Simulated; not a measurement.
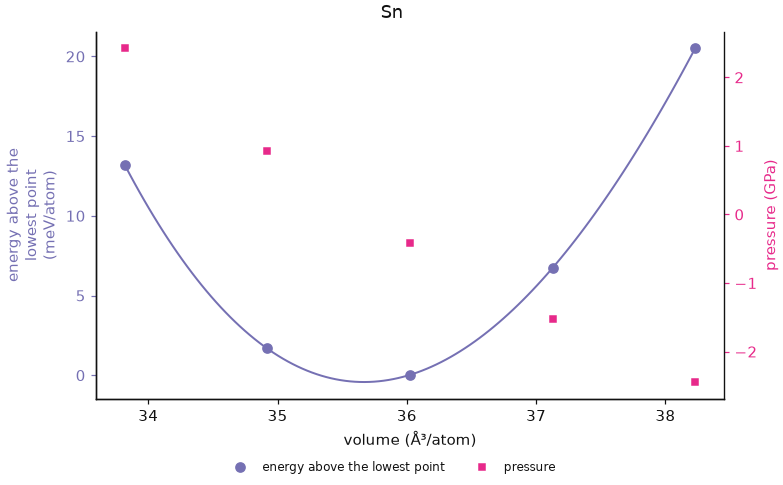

Caption: Energy above the lowest point and pressure against volume for Sn, space group Fd-3m (No. 227) (one of a set of cubic test structures, which need not be the stable phase).

A third-order Birch–Murnaghan fit gives V0 = 35.67 Å³/atom, B0 = 41.3 GPa and B′ = 4.4. The energy above the lowest point is 13.2 meV/atom at volume 33.82 Å³/atom and 20.5 meV/atom at 38.23 Å³/atom; the lowest computed point is at volume 36.02 Å³/atom (0.0 meV/atom), and no other minimum shows among the points. The pressure falls from 2.425 GPa at volume 33.82 Å³/atom to −2.444 GPa at 38.23 Å³/atom, and changes sign near 35.7 Å³/atom.

Computed with a development build: equation of state of a cubic crystal from periodic Kohn-Sham density functional theory without spin, third-order Birch-Murnaghan fit to the free energies; pressure corrected for the finite basis. Level: HSE06.

structure type diamond; atoms in cell 2; space group number 227; lattice centring face-centred primitive; k mesh 4×4×4; occupation method Fermi–Dirac; occupation width 0.1 eV; wave cutoff 640 eV; datasets hand-made PAW; density tolerance 1e-10 eV; bands 27; density cutoff ratio 4; search for lower states default; exchange singularity regularized.

Keep in mind: coarse k-mesh, values are not converged in k.
